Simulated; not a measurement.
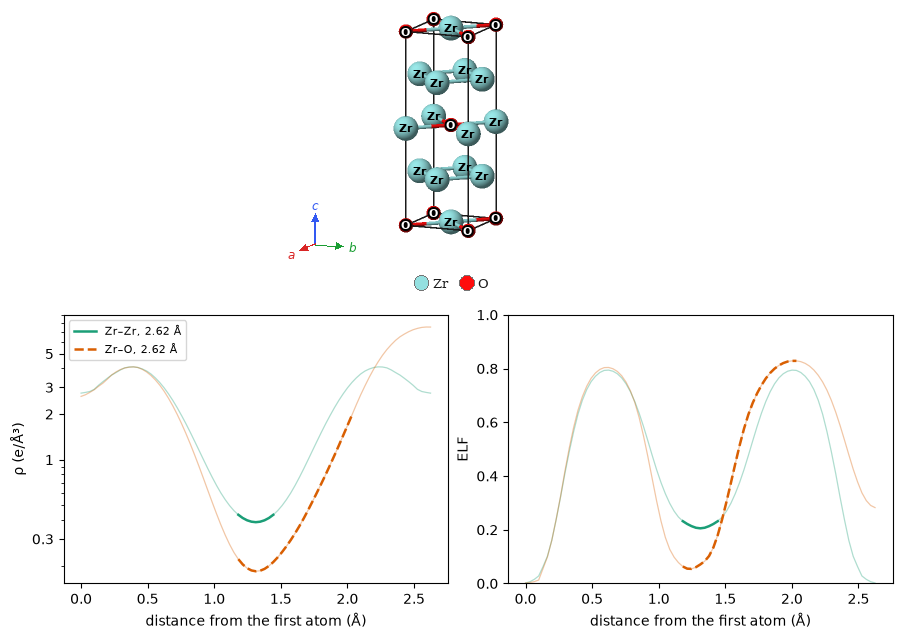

*Zr₃O. Valence electron density and electron localisation function along straight lines between neighbouring atoms. Thin, pale parts lie inside the atomic spheres. The structure is drawn too.*

Space group I4/mmm; started from the TiAl3 (D0_22)_139 prototype, which need not be the ambient phase.

Theory: DFT r2SCAN, scalar-relativistic, plane waves, PAW.

The density is the valence pseudo-density of a PAW calculation; it isn't the true density close to the nuclei.

Question: What can be read from the curves?

Answer: Zr–Zr (2.62 Å): the density is about 0.39 e/Å³ at the midpoint; the ELF is about 0.20 at the midpoint: no shared electron pair shows on this line.
Zr–O (2.62 Å): the density is about 0.18 e/Å³ at the midpoint; the ELF is about 0.05 at the midpoint (no localised pair shows between them).
